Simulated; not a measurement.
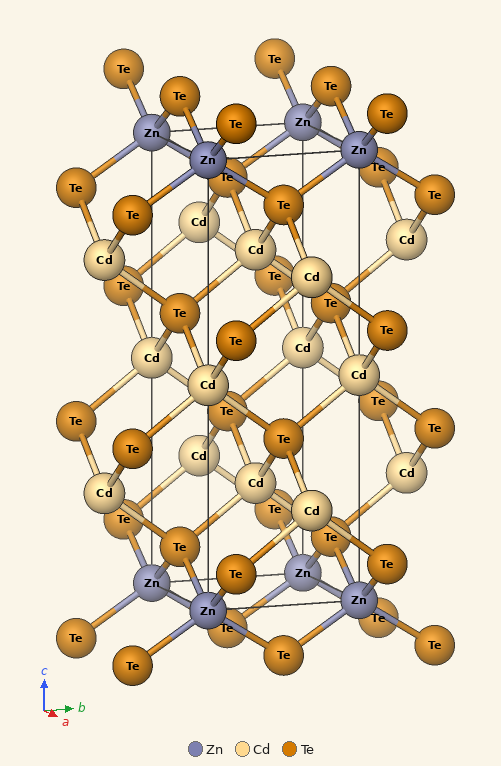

Structure drawing (ball-and-stick), viewed slightly off an axis. The conventional unit cell is drawn as a box. Bonded atoms from the next cells complete the picture.

ZnCd3Te4, space group P-4m2 (No. 115), a = 4.596 Å, b = 4.596 Å, c = 13.060 Å, α = 90.00°, β = 90.00°, γ = 90.00°. The cell started as a structure type filled with these elements by a generator (whether the compound takes this form wasn't checked). Earlier steps of the study, as a rule a relaxation of our own, may have changed the cell and positions, so they can lie some per cent off the listed ones. An electronic-structure calculation with the program was run on it.

This one geometry was computed with an electronic-structure code (DFT, plane waves, PAW) at three levels of theory: r2SCAN, PBE and LDA.

Q: Which level gives the highest pressure at this volume, and what does that say about its equilibrium volume?

A: Highest: PBE (0.0 GPa), which points to the largest equilibrium volume. Lowest, with the smallest volume: LDA (-3.7 GPa). Levels within 0.5 GPa of each other can't be told apart.

Q: How does the band gap change with the level of theory?

A: LDA: a gap of 0.39 eV, direct; PBE: a gap of 0.64 eV, direct; r2SCAN: a gap of 1.14 eV, direct.

Q: Collect the results in a table.

A:
| level | cutoff (eV) | k-mesh of the run's cell | gap (eV) | pressure (GPa) |
| --- | --- | --- | --- | --- |
| r2SCAN | 500 | 6×6×2 | 1.14 | -1.1 |
| PBE | 420 | 6×6×2 | 0.64 | 0.0 |
| LDA | 420 | 6×6×2 | 0.39 | -3.7 |

Gaps are taken on the k-mesh, the band path or extra points of each run.

Wall times with 8 atoms in the input: LDA single point, 44 s; PBE single point, 49 s; r2SCAN single point, 64 s. They ran on 4 threads of Intel Xeon 6975P-C (Granite Rapids). Launch command: `dft run input.yaml --threads 4 --pin off --max-ram 8192MiB --backend cpu --events-out ev --progress --plain --runs-dir out`. The times give a sense of scale, and aren't a controlled comparison. The hosts were shared, and the program was a development build.
